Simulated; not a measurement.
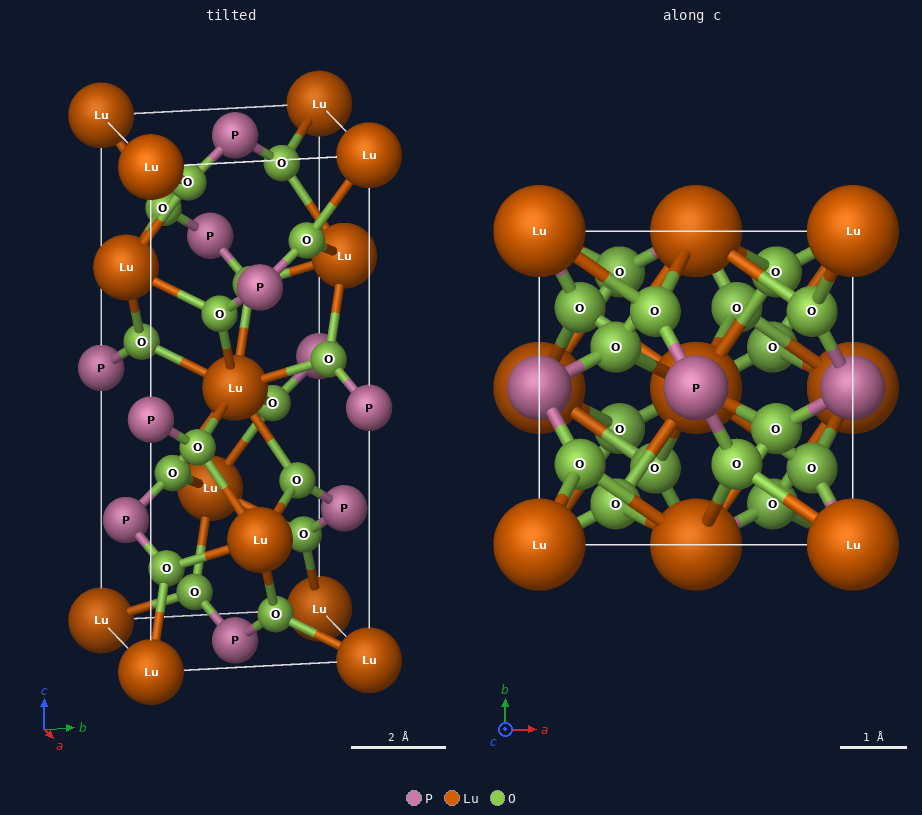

Shown here is a ball-and-stick view of the crystal, taken slightly off an axis and along the c axis. The conventional unit cell is outlined; an atom on or near a face, edge or corner is repeated at each equivalent position.

LuPO₄, space group I4_1/a (No. 88), a = 4.804 Å, b = 4.804 Å, c = 11.161 Å, α = 90.00°, β = 90.00°, γ = 90.00°. Starting structure: a structure type known for this compound. Earlier steps of the study may have refined or changed the cell and positions. The program was used for an electronic-structure calculation on it.

This one geometry was computed with an electronic-structure code (DFT, plane waves, PAW) at five levels of theory: PBEsol, PBE, PBE with spin-orbit coupling, LDA and r2SCAN.

> Which level gives the highest pressure at this volume, and what does that say about its equilibrium volume?

Highest: PBE (0.0 GPa) and PBE with spin-orbit coupling (-0.1 GPa), which points to the largest equilibrium volume. Lowest, with the smallest volume: LDA (-12.4 GPa). Levels within 0.5 GPa of each other can't be told apart.

> How does the band gap change with the level of theory?

LDA: a gap of 5.62 eV on the k-mesh; PBEsol: a gap of 5.70 eV on the k-mesh; PBE with spin-orbit coupling: a gap of 5.80 eV on the k-mesh; PBE: a gap of 5.81 eV, indirect; r2SCAN: a gap of 6.43 eV on the k-mesh.

> Collect the results in a table.

| level | cutoff (eV) | k-mesh of the run's cell | gap (eV) | pressure (GPa) |
| --- | --- | --- | --- | --- |
| PBEsol | 420 | 8×8×8 | 5.70 | -6.2 |
| PBE | 420 | 8×8×8 | 5.81 | 0.0 |
| PBE with spin-orbit coupling | 420 | 8×8×8 | 5.80 | -0.1 |
| LDA | 420 | 8×8×8 | 5.62 | -12.4 |
| r2SCAN | 500 | 8×8×8 | 6.43 | -6.7 |

Gaps are taken on the k-mesh, the band path or extra points of each run.

Wall time of the runs with 12 atoms in the input: LDA single point, 16 s; PBEsol single point, 16 s; r2SCAN single point, 30 s; PBE single point, 67 s; PBE single point with spin-orbit coupling, 2.5 min. They ran on 4 threads of Intel Xeon Platinum 8259CL (Skylake/Cascade Lake). Launch command: `dft run input.yaml --threads 4 --pin off --max-ram 8192MiB --backend cpu --events-out ev --progress --plain --runs-dir out`. The times give a sense of scale, and aren't a controlled comparison. The hosts were shared, and the program was a development build.
